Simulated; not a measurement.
The input:

```
crystal:
  lattice:
    - [0.0, 5.79882558, 0.0]
    - [5.79882558, 0.0, 0.0]
    - [2.89941279, 2.89941279, -4.27864754]
  atoms:
    - { symbol: Fe, position: [0.0, 0.0, 0.0], spin: 4.0 }
    - { symbol: Fe, position: [0.75, 0.25, 0.5], spin: 4.0 }
    - { symbol: O, position: [0.631, 0.392, 0.216] }
    - { symbol: O, position: [0.142, 0.403, 0.716] }
    - { symbol: O, position: [0.153, 0.392, 0.216] }
    - { symbol: O, position: [0.142, 0.881, 0.716] }
    - { symbol: O, position: [0.119, 0.858, 0.284] }
    - { symbol: O, position: [0.608, 0.369, 0.784] }
    - { symbol: O, position: [0.597, 0.858, 0.284] }
    - { symbol: O, position: [0.608, 0.847, 0.784] }
    - { symbol: Cr, position: [0.875, 0.625, 0.75], spin: 3.0 }
    - { symbol: Cr, position: [0.375, 0.625, 0.25], spin: -3.0 }
    - { symbol: Cr, position: [0.375, 0.625, 0.75], spin: -3.0 }
    - { symbol: Cr, position: [0.375, 0.125, 0.25], spin: -3.0 }
  symmetry: { detect: false, time_reversal: true }
kpoints:
  mp_grid: { grid: [4, 4, 4], shift: [0.0, 0.0, 0.0] }
magnetization:
  spin_polarized: true
scf:
  occupations: { method: fermi_dirac, width: 0.0173 }
  lower_state_search: "off"
  max_iter: 200
hamiltonian:
  pseudopotentials: { kind: paw }
  xc: pbe
  hubbard:
    projectors: all-electron-ortho-atomic
    sites:
      - { species: Cr, l: d, u_eff: 5.12 }
      - { species: Fe, l: d, u_eff: 5.4 }
basis:
  ecutwfc: 420
  fft_grid_basis: typed
output:
  forces: true
  stress: true
  eigenvalues: true
  bader: true
  populations: true
  elf: true
  write_potential: true
  volumetric_format: npy
  dos:
    e_range: [-12, 8]
    de: 0.05
    projected: { site_lists: { Cr: [Cr], Fe: [Fe], O: [O] } }
checkpoint:
  read: saved_state
```

What Bader charges does it give?

The Bader charges are Cr +1.82 e, Fe +1.42 e and O −1.27 e. Summed over the cell, Cr gives up most (7.3 e) and O takes most (10.1 e). O has the largest basins, 11.4 Å³ on average, and Cr the smallest, 7.8 Å³.

The structure was built from a prototype or by substitution, so it need not be a known phase. The atoms aren't at rest in this cell (largest force 1.3 eV/Å), so the relaxed material can differ. The cell is at 13 GPa in this functional.

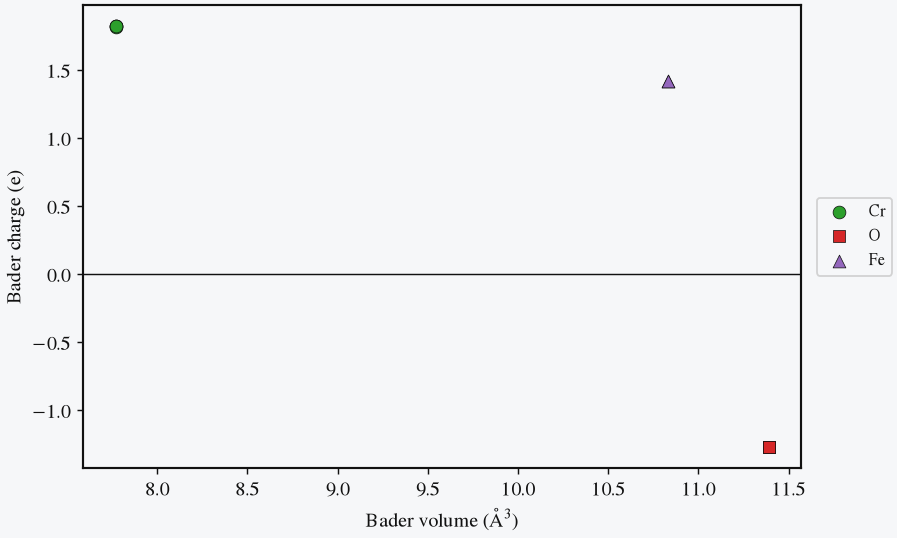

Bader charges of the atoms (positive: electrons lost), against the volumes of their basins.

Cost: the run behind this (14 atoms in its input) took 3 min on 2 threads (processor not recorded). The program was a development build.
